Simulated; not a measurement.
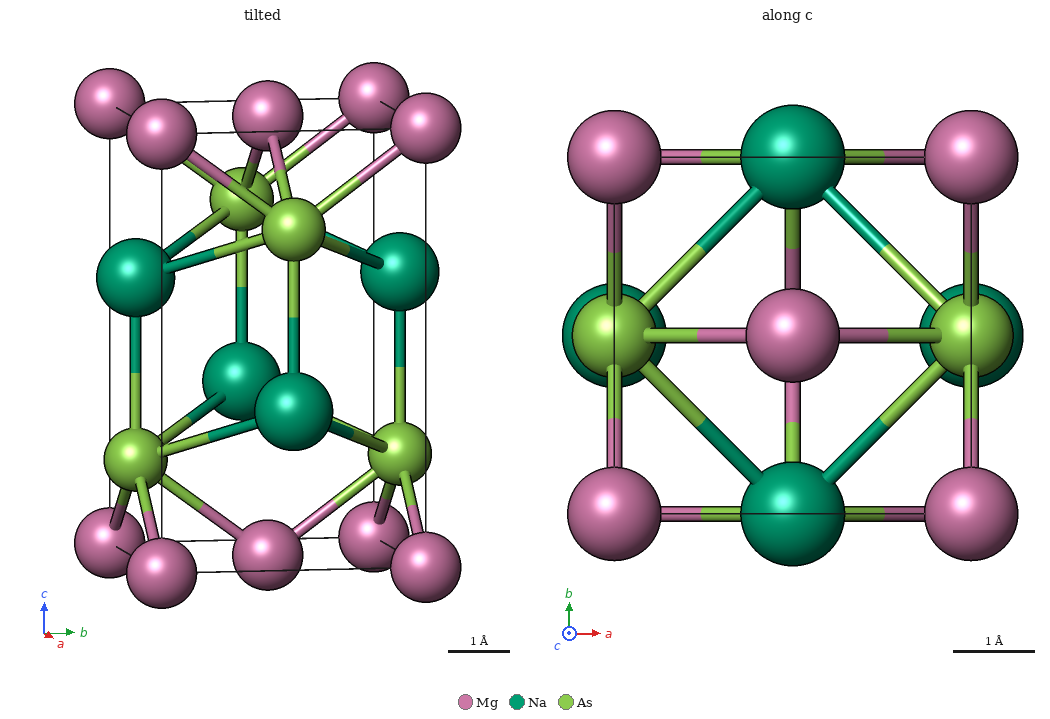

The image is a ball-and-stick drawing of a crystal, viewed slightly off an axis and along the c axis. Atoms at the boundary of the conventional unit cell (the box) are drawn once for each face, edge or corner they touch. Cell: a = 4.42 Å, b = 4.42 Å, c = 7.26 Å, α = 90.00°, β = 90.00°, γ = 90.00°.

The geometry is that of a generated cell, made by putting these elements into a known structure type (the compound may or may not exist in this form), without relaxation. It was run through an electronic-structure code as a DFT input.

> Explain the picture.

The stoichiometry is NaMgAs. The structure has P4/nmm (No. 129) symmetry and a primitive tetragonal lattice. The structure type is PbFCl type. In the cell are 2 Na, 2 Mg, 2 As, which makes 2 formula units. Around each Mg lie four As in a tetrahedral arrangement at about 2.7 Å. Each Na has five As at about 3.0 to 3.3 Å. Each As atom has five Na and four Mg (about 3.0 to 3.3 Å to Na, 2.7 Å to Mg) around it. With all bonds counted the structure is a three-dimensional framework. Leaving out the bonds to Na, what remains is MgAs layers parallel to (001).

Level of theory and settings: DFT, PAW plane waves, PBE, a 420 eV plane-wave basis, the zone sampled with 6×6×4 points, cold smearing of 0.016 eV, no spin polarisation.

> Classify it as metallic or gapped, with the value.

A semiconductor at this level, with a gap of 0.87 eV on the k-mesh.

> What are the atomic charges by Bader's partition?

Na +0.81 e; Mg +1.49 e; As -2.30 e.

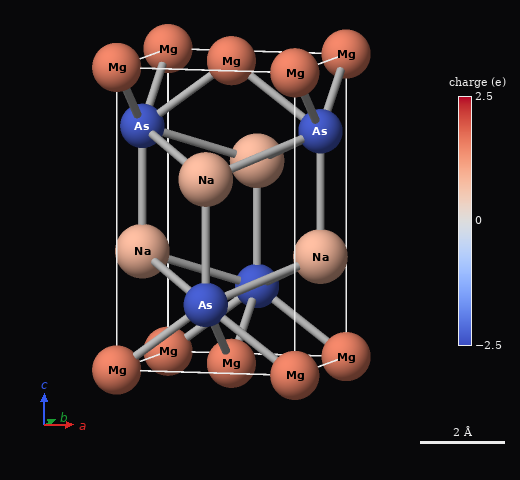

The atoms coloured by those charges. The run's cell of 6 atoms is drawn.

> Is this an equilibrium geometry for the method given?

No. The largest force is 0.37 eV/Å, on As. The pressure is -0.9 GPa, so the cell would contract.

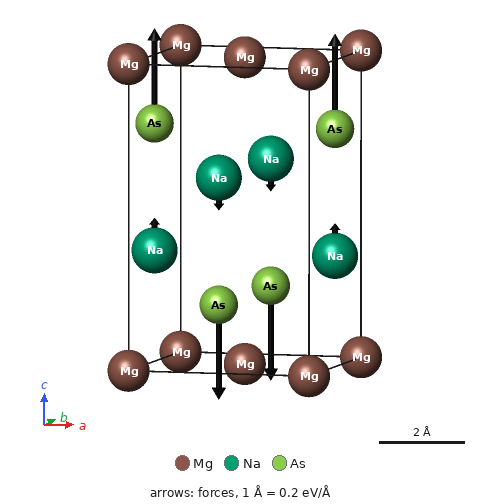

The forces as arrows. The run's cell of 6 atoms is drawn.

Time and hardware: the run behind this (6 atoms in its input) took 60 s of wall time on one thread (processor not recorded). The program was a development build.
